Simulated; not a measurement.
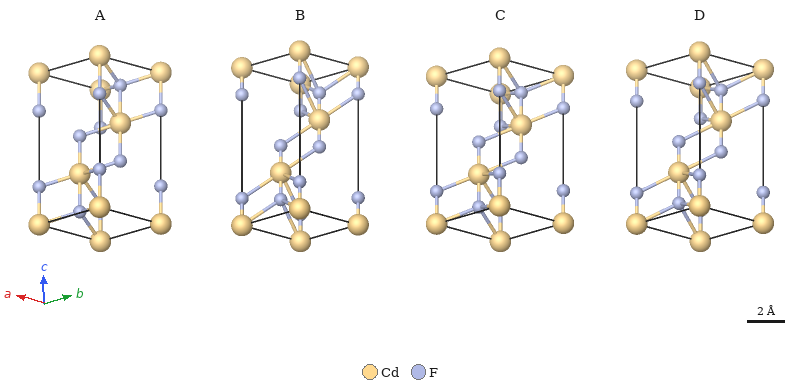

4 geometries from one relaxation of solid CdF$_{2}$ (a generated structure, set up in R-3m) (coarse preliminary run), in shuffled order. A ball-and-stick model of the conventional cell (3 times the calculation's cell), seen from a free direction. Lengths and directions refer to the drawn axes.

Level of theory: DFT PBE, scalar-relativistic, plane waves, PAW. Settings: plane-wave cutoff 420 eV; k-point mesh 6 × 6 × 6; occupations gaussian; smearing width 0.1 eV; no spin polarisation; cell and atoms relaxed; force threshold 0.04 eV/Å; at most 70 steps.

### Order the frames from highest to lowest energy.

B, D, C, A. They are steps 0, 2, 3, 9, at +1782 meV per atom, +466 meV per atom, +204 meV per atom relative to the last. The energy falls by 1782 meV per atom in 7 accepted moves (9 points after the start). Largest force component: 10 eV/Å at the start, 0.0016 eV/Å at the end. Pressure: 67.72 GPa at the start and 0.15 GPa at the end. At 2 points the geometry stayed and the basis and grid were re-selected for the new cell (energy shift of 5.6 meV per atom at most each time). The largest moves relative to the cell, 0.75 Å, are those of F atoms. Cd stays in place. The volume changes by +5.4 %, with a = b 3.689 → 3.864 Å (+4.8 %), c 9.924 → 9.537 Å (−3.9 %). Among the contacts that change: Cd–F 1.694 → 2.382 Å, Cd–F 2.672 → 2.369 Å. The space group, which depends on the tolerance, stays R-3m (No. 166).

Time and hardware: the PBE cell relaxation behind this (3 atoms in its input) took 15 s of wall time on one thread of Intel Xeon Platinum 8375C (Ice Lake), with a peak memory of 0.36 GiB. Command: `dft run input.yaml --threads 1 --pin off --max-ram 2048MiB --backend cpu --events-out ev --progress --plain --runs-dir out`. The host was shared with other jobs. The program was a development build.
